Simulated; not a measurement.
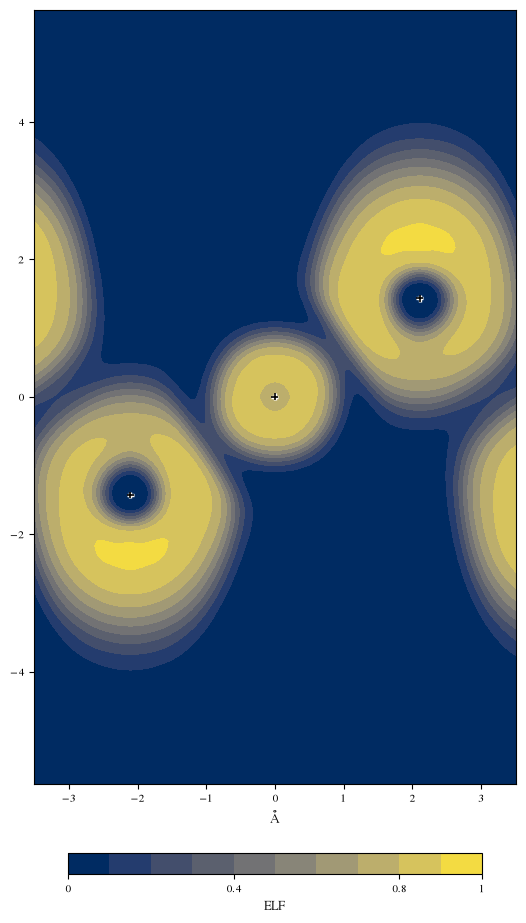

The electron localisation function on a plane through atoms (crosses mark nuclei in the plane).

Theory: DFT, r2SCAN, plane waves, PAW.

Candidates:
A. Te$_{2}$Mo (slab), a = 3.56 Å, b = 3.56 Å, c = 31.53 Å, α = 90.00°, β = 90.00°, γ = 120.00°. Started from the 2H monolayer prototype, which need not be the ambient phase; computed without spin polarisation.
B. HfS$_{2}$ (slab), a = 3.65 Å, b = 3.65 Å, c = 30.43 Å, α = 90.00°, β = 90.00°, γ = 120.00°. Started from the 1T monolayer prototype, which need not be the ambient phase.

**Which candidate gave the map?**

Candidate B: HfS$_{2}$ on the (110) plane of the calculation cell, a cut from vacuum to vacuum, which holds Hf and S. Hf–S (2.55 Å): the ELF peaks at about 0.85 in the valence shell of S, 0.8 Å from its nucleus, and is about 0.40 at the midpoint.

Time and hardware: of two timed runs behind this (r2SCAN single point; inputs of 3 atoms), the shorter took 12 s of wall time and the longer 19 s, on 2 threads of AMD EPYC 7R13 (Zen 3). The hosts were shared, so the times are rough. The program was a development build.
